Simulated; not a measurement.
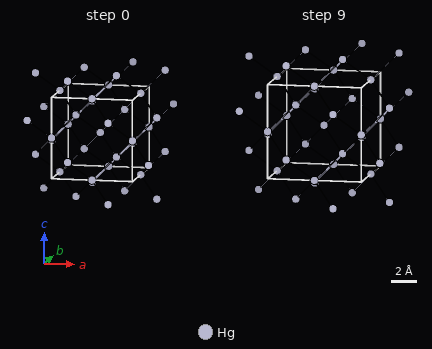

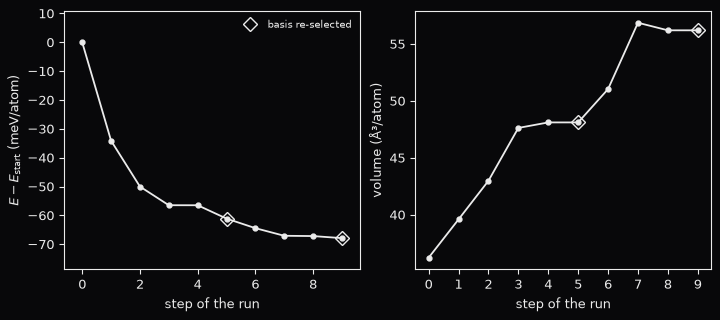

First and last geometry of a relaxation of a crystal of Hg (built on the diamond_227 type), with the history of the run. A ball-and-stick model of the conventional cell (4 times the calculation's cell), seen slightly off an axis. Lengths and directions refer to the drawn axes.

Case: diamond type (Fd-3m, No. 227).

These are results of DFT PBE, scalar-relativistic, plane waves, PAW, not measurements. (plane-wave cutoff 420 eV; k-point mesh 12 × 12 × 12; occupations gaussian; smearing width 0.1 eV; no spin polarisation; cell and atoms relaxed; force threshold 0.01 eV/Å; at most 80 steps)

What do the curves and the structures tell?

Answer. It converged. No atom moves by more than 0.005 Å relative to the cell. Cell: a = b = c 6.618 → 7.661 Å (+15.8 %). Volume +55.1 %. Some distances before and after: Hg–Hg 2.866 → 3.317 Å. The space group stays Fd-3m (No. 227). After 7 accepted moves (9 points after the start) the energy has fallen by 67.9 meV per atom. All forces vanish by symmetry, so only the cell relaxes. The pressure goes from 2.49 to 0.00 GPa. The SCF was repeated twice at an unchanged geometry on a basis and grid sized afresh for the cell, which shifted the energy by 4.6 meV per atom at most. The run took about 20 core-seconds on a shared host.

| step | E − E(0), meV/atom | pressure, GPa | volume, Å³/atom | note |
| --- | --- | --- | --- | --- |
| 0 | 0.00 | 2.49 | 36.230 |  |
| 1 | -34.10 | 1.14 | 39.594 |  |
| 2 | -49.99 | 0.61 | 42.985 |  |
| 3 | -56.46 | 0.05 | 47.627 |  |
| 4 | -56.47 | 0.00 | 48.112 |  |
| 5 | -61.09 | 0.25 | 48.112 | same geometry, new basis |
| 6 | -64.41 | 0.16 | 51.038 |  |
| 7 | -67.05 | -0.02 | 56.864 |  |
| 8 | -67.15 | 0.01 | 56.199 |  |
| 9 | -67.87 | 0.00 | 56.199 | same geometry, new basis |
